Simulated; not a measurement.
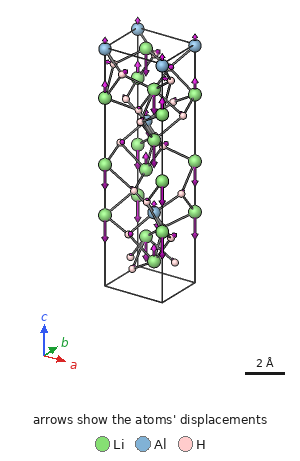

The lowest optical mode of a crystal of Li₃AlH₆ (a generated structure), space group R3 (No. 146), at the zone centre. The purple arrows are the displacements of the atoms (eigenvector over the root of the mass), of arbitrary overall length and sign. A ball-and-stick model of the conventional cell (3 times the calculation's cell), seen slightly off an axis. Lengths and directions refer to the drawn axes.

These are results of DFT PBE, scalar-relativistic, plane waves, PAW, not measurements. Set-up: plane-wave cutoff 420 eV; k-point mesh 6 × 6 × 6; occupations fixed; no spin polarisation.

Frequencies are those without the non-analytic (LO–TO) term.

> Is the structure stable against all modes at this point?

Yes: this softest mode has a real frequency, and so have all others here. That speaks for this wave vector alone: the rest of the zone isn't judged here. This is the A mode at 25.9 meV, the lowest optical level, infrared- and Raman-active by symmetry. The kinetic energy is shared as Li 82 %, Al 16 %, H 2 %. Its infrared intensity is 1 (D/Å)²/amu.

Cost: the PBE phonon run behind this took 7.4 min on one thread of Arm Neoverse N1, with a peak memory of 0.9 GiB. Command: `dft run input.yaml --threads 1 --pin off --max-ram 2048MiB --backend cpu --events-out ev --progress --plain --runs-dir out`. The host was shared, so the time is rough. The program was a development build.
